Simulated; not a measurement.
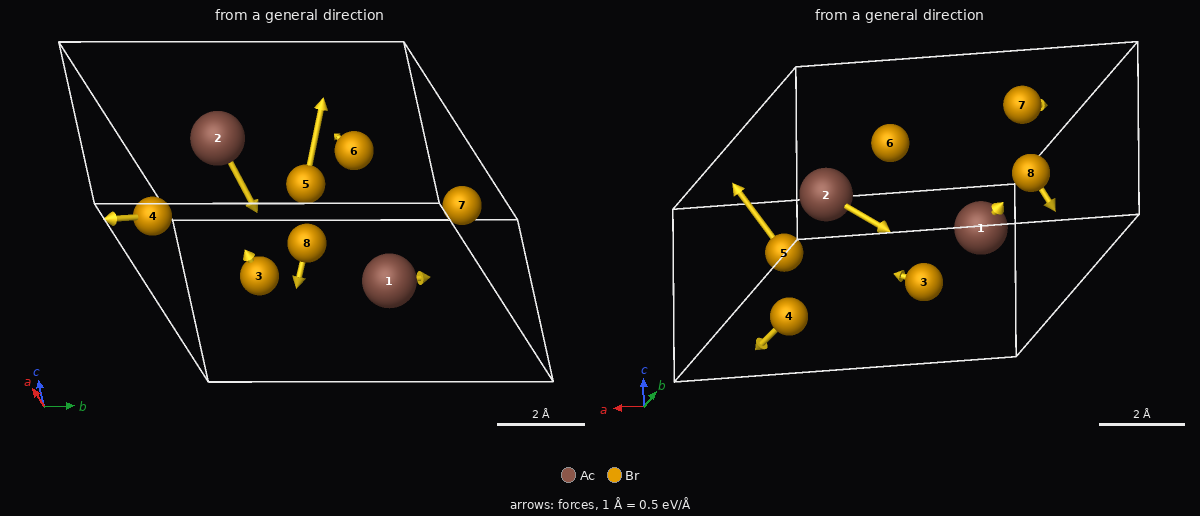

The figure gives a spheres-only picture of the atoms, viewed from two general directions. The parallelepiped is the simulation cell. The arrows are the computed forces on the atoms.

System: AcBr₃. All computed values are from DFT PBE, scalar-relativistic, plane waves, PAW. Settings: 600 eV cutoff, a 4×4×6 grid in reciprocal space, Gaussian smearing of 0.05 eV, no spin polarisation.

Question: Do the forces show a relaxed structure?

Answer: No. The atoms still feel forces of up to about 0.82 eV/Å, far above a usual threshold of 0.01 to 0.03 eV/Å.

Starting structure: a structure type known for this compound. The cell was then strained or its atoms displaced on purpose. It went into a calculation with the program.

A run of the PBE single point behind this (8 atoms in its input) needed 37 s on 4 threads of Arm Neoverse V2, with a peak memory of 1.6 GiB. The host was shared with other jobs. The program was a development build.
